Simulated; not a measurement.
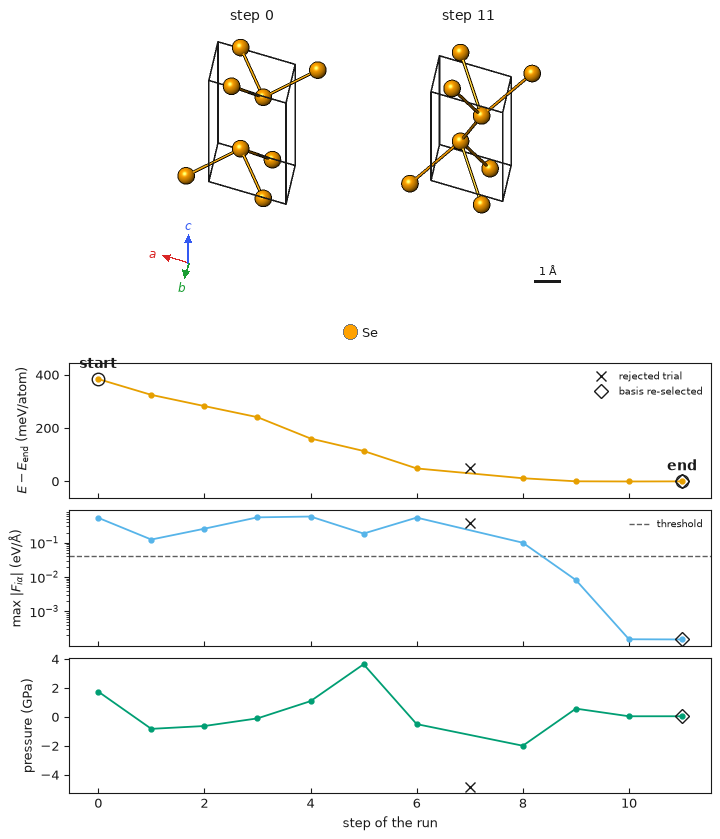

First and last geometry of a relaxation of a crystal of Se (a generated structure, set up in P-3m1) (coarse preliminary run), with the history of the run. A ball-and-stick model of the cell of the calculation, seen from a free direction.

Method: DFT PBE+D3(BJ), scalar-relativistic, plane waves, PAW. Settings: plane-wave cutoff 420 eV; k-point mesh 6 × 6 × 4; occupations gaussian; smearing width 0.1 eV; no spin polarisation; cell and atoms relaxed; force threshold 0.04 eV/Å; at most 70 steps.

What do the curves and the structures tell?

It converged. Over 9 accepted moves (11 points after the start) the energy falls by 384 meV per atom. The largest force component goes from 0.54 to 0.00015 eV/Å. The pressure goes from 1.75 to 0.05 GPa. The line search rejected the trial step at point 7 of the run, counted from 0. At 1 point the geometry stayed and the basis and grid were re-selected for the new cell (energy shift of 0.4 meV per atom at most each time). The largest moves relative to the cell, 0.41 Å, are those of Se atoms. The drawn cell changes as follows: a = b 3.791 → 3.520 Å (−7.2 %), c 4.434 → 3.891 Å (−12.2 %); the volume changes by −24.4 %. Among the contacts that change: Se–Se 3.836 → 2.813 Å, Se–Se 2.538 → 2.813 Å. New near contacts form: Se–Se (3.84 → 2.81 Å). Bond angles that change, for instance: Se–Se–Se 96.7° → 77.4°. The space group (tolerance 0.01 Å) goes from P-3m1 (No. 164) to P6_3/mmc (No. 194).

```json
{"step": "0", "E − E(0), meV/atom": "0.00", "largest force component, eV/Å": "0.5367", "pressure, GPa": "1.75", "volume, Å³/atom": "27.594", "note": ""}
{"step": "1", "E − E(0), meV/atom": "-59.40", "largest force component, eV/Å": "0.1247", "pressure, GPa": "-0.82", "volume, Å³/atom": "27.207", "note": ""}
{"step": "2", "E − E(0), meV/atom": "-101.50", "largest force component, eV/Å": "0.2581", "pressure, GPa": "-0.62", "volume, Å³/atom": "26.030", "note": ""}
{"step": "3", "E − E(0), meV/atom": "-143.14", "largest force component, eV/Å": "0.5532", "pressure, GPa": "-0.10", "volume, Å³/atom": "24.707", "note": ""}
{"step": "4", "E − E(0), meV/atom": "-223.27", "largest force component, eV/Å": "0.5847", "pressure, GPa": "1.09", "volume, Å³/atom": "22.747", "note": ""}
{"step": "5", "E − E(0), meV/atom": "-270.08", "largest force component, eV/Å": "0.1864", "pressure, GPa": "3.64", "volume, Å³/atom": "21.420", "note": ""}
{"step": "6", "E − E(0), meV/atom": "-335.65", "largest force component, eV/Å": "0.5437", "pressure, GPa": "-0.49", "volume, Å³/atom": "21.999", "note": ""}
{"step": "7", "E − E(0), meV/atom": "-332.84", "largest force component, eV/Å": "0.3682", "pressure, GPa": "-4.85", "volume, Å³/atom": "23.077", "note": "rejected"}
{"step": "8", "E − E(0), meV/atom": "-372.46", "largest force component, eV/Å": "0.1006", "pressure, GPa": "-1.99", "volume, Å³/atom": "21.823", "note": ""}
{"step": "9", "E − E(0), meV/atom": "-383.98", "largest force component, eV/Å": "0.0082", "pressure, GPa": "0.58", "volume, Å³/atom": "20.792", "note": ""}
{"step": "10", "E − E(0), meV/atom": "-384.60", "largest force component, eV/Å": "0.0002", "pressure, GPa": "0.05", "volume, Å³/atom": "20.872", "note": ""}
{"step": "11", "E − E(0), meV/atom": "-384.21", "largest force component, eV/Å": "0.0002", "pressure, GPa": "0.05", "volume, Å³/atom": "20.872", "note": "same geometry, new basis"}
```

Time and hardware: the PBE+D3(BJ) cell relaxation behind this (2 atoms in its input) took 41 s on one thread of Intel Xeon at 2.5 GHz (Skylake/Cascade Lake), with a peak memory of 0.35 GiB. Launch command: `dft run input.yaml --threads 1 --pin off --max-ram 2560MiB --backend cpu --events-out ev --progress --plain --runs-dir out`. The host was shared, and the program was a development build.
